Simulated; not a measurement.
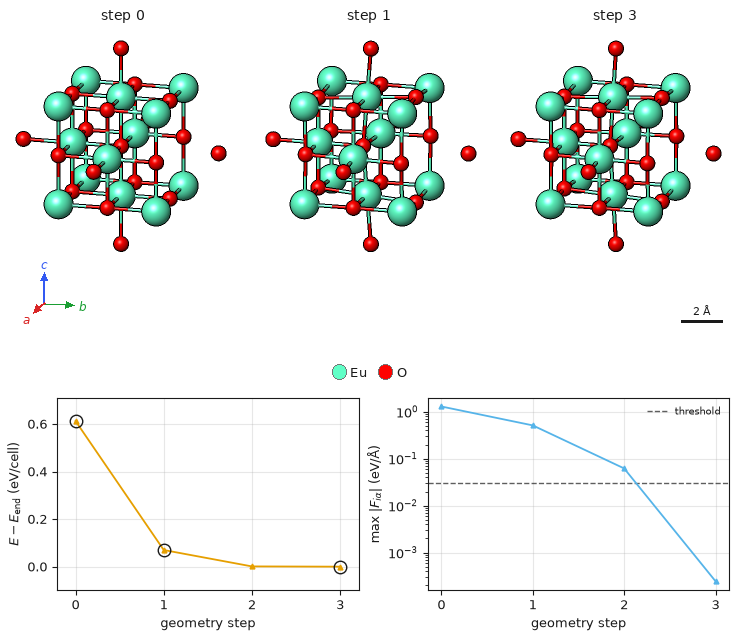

Frames of a relaxation of a defect cell of composition Eu₇O₈, marked on the history of the run. The picture is a ball-and-stick view of the atoms within 5.0 Å of the atom that moves most (axes of the conventional cell (4 times the calculation's cell)), seen slightly off an axis. Lengths and directions refer to the drawn axes.

Level of theory: DFT PBEsol, scalar-relativistic, plane waves, PAW. (plane-wave cutoff 420 eV; k-point mesh 4 × 4 × 4; occupations gaussian; smearing width 0.05 eV; collinear spin; atoms relaxed in a fixed cell; force threshold 0.03 eV/Å; at most 40 steps)

Describe the path.

The energy falls by 0.612 eV per cell of the calculation in 3 geometry steps. The largest force component goes from 1.3 to 0.00024 eV/Å. The largest moves, 0.15 Å, are those of O atoms. Eu stays in place. The cell doesn't change. Some distances before and after: Eu–O 2.484 → 2.335 Å, Eu–O 2.484 → 2.488 Å. Among the angles between lasting bonds that change: O–Eu–O 90.0° → 96.8°, O–Eu–O 90.0° → 83.2°, Eu–O–Eu 180.0° → 173.2°. Cost: 49 s on 8 threads of Arm Neoverse V1, on a shared host, peak memory 1.5 GiB. From step 0 to 1: O atoms move most (0.20 Å), energy −0.542 eV per cell of the calculation. From step 1 to 3: O atoms move most (0.05 Å), energy −70.0 meV per cell of the calculation.

```csv
step,"E − E(0), meV/atom","largest force component, eV/Å"
0,0.00,1.2964
1,-36.15,0.5128
2,-40.74,0.0621
3,-40.81,0.0002
```

Limits of the set-up: the periodic images lie only 7.0 Å apart, so the values are limited by the cell's size; 4f states are treated without a Hubbard U.
